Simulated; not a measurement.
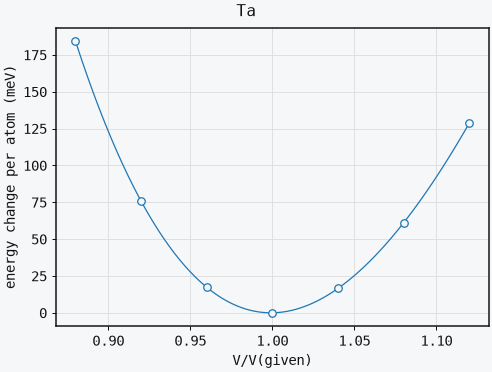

The picture above shows the energy change per atom against V/V(given) for Ta, space group P6_3/mmc (No. 194).

Structure:
```xyz
4
Lattice="2.9413 0.0000 0.0000 -1.4706 2.5472 0.0000 0.0000 0.0000 10.3486" Properties=species:S:1:pos:R:3 pbc="T T T"
Ta    1.4706    2.5472   10.3486
Ta    0.0000    0.0000    5.1743
Ta    0.0000    1.6981    2.5871
Ta    1.4706    0.8491    7.7614
```

Method: plane-wave DFT, scalar-relativistic PAW made under PBE with cores redone for the functional, no dispersion; the given relaxed cell is scaled uniformly, energy at zero smearing counts from the unscaled cell, pressure at the given Fermi-Dirac smearing is positive in compression. Level: BLYP, no spin polarisation.

- wave cutoff: 420 eV
- smearing width: 0.1 eV
- k mesh: 14×14×4

V(given) is 19.38 Å³/atom.

This calculation gives: equilibrium volume 19.37 Å³/atom and bulk modulus 175 GPa.

Now the level changes from BLYP to LDA, each curve being scaled from that level's own relaxed cell. Predict the effect.

The equilibrium volume falls from 19.37 to 17.70 Å³/atom (−8.6 %) and the bulk modulus rises from 175 to 209 GPa (+19 %). As usual, the local density approximation binds more tightly than this gradient-corrected functional.

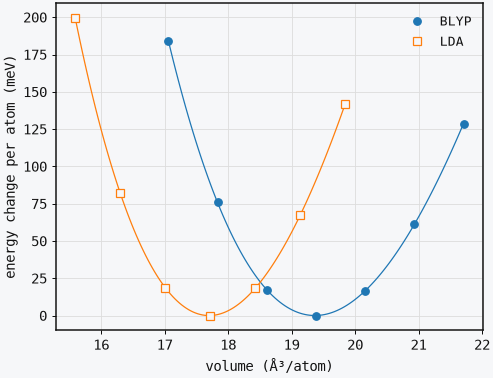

The two results together.

V0 and the bulk modulus come from third-order Birch–Murnaghan fits.

Run times: 14 timed runs behind this (inputs of 4 atoms) took 1.7 to 4.8 s of wall time each (median 2.9 s), on 2 threads of Arm Neoverse V2 (where recorded). Launch command of the longest: `dft run input.yaml --threads 2 --pin off --max-ram 5120MiB --backend cpu --events-out ev --progress --plain --runs-dir out`. Some hosts were shared, and the program was a development build.
